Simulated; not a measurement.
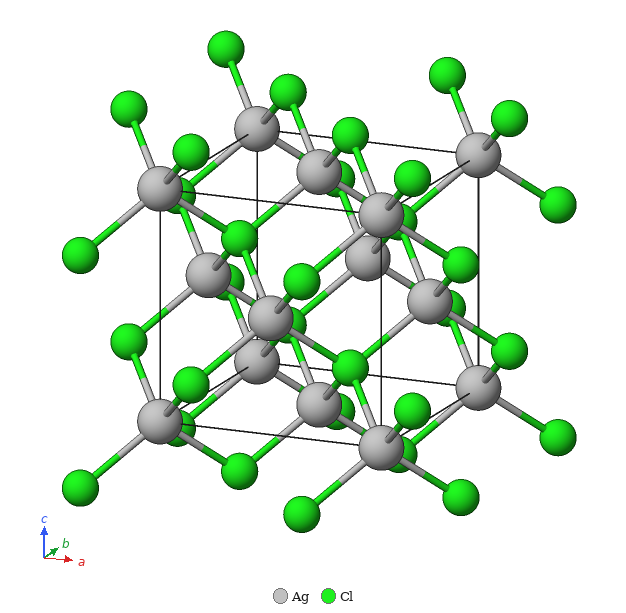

Shown here is a ball-and-stick view of the crystal, taken slightly off an axis. The conventional unit cell is outlined; an atom on or near a face, edge or corner is repeated at each equivalent position. Atoms just outside the outline that bond to atoms inside are added.

AgCl, zinc blende (sphalerite type), space group F-43m (No. 216), a = 6.306 Å, b = 6.306 Å, c = 6.306 Å, α = 90.00°, β = 90.00°, γ = 90.00°. The cell started as a structure type filled with these elements by a generator (whether the compound takes this form wasn't checked). The cell was then strained or its atoms displaced on purpose. The program was used for an electronic-structure calculation on it.

This one geometry was computed with an electronic-structure code (DFT, plane waves, PAW) at three levels of theory: r2SCAN, PBE and HSE06. It was relaxed with r2SCAN and then strained.

How does the band gap change with the level of theory?

Answer. PBE: a gap of 1.44 eV, direct; r2SCAN: a gap of 1.85 eV, direct; HSE06: a gap of 2.93 eV, direct.

Collect the results in a table.

Answer.
| level | cutoff (eV) | k-mesh of the run's cell | gap (eV) | pressure (GPa) |
| --- | --- | --- | --- | --- |
| r2SCAN | 500 | 8×8×8 | 1.85 | -3.7 |
| PBE | 420 | 8×8×8 | 1.44 | -2.7 |
| HSE06 | 420 | 6×6×6 | 2.93 | -2.7 |

Gaps are taken on the k-mesh, the band path or extra points of each run.

Wall time of the runs with 2 atoms in the input: PBE single point, 1.1 s; r2SCAN single point, 2.6 s; HSE06 single point, 40 s. They ran on 4 threads (processor not recorded). Launch command: `dft run input.yaml --threads 4 --pin off --max-ram 3686MiB --backend cpu --events-out ev --progress --plain --runs-dir out`. This isn't a like-for-like benchmark. The program was a development build.
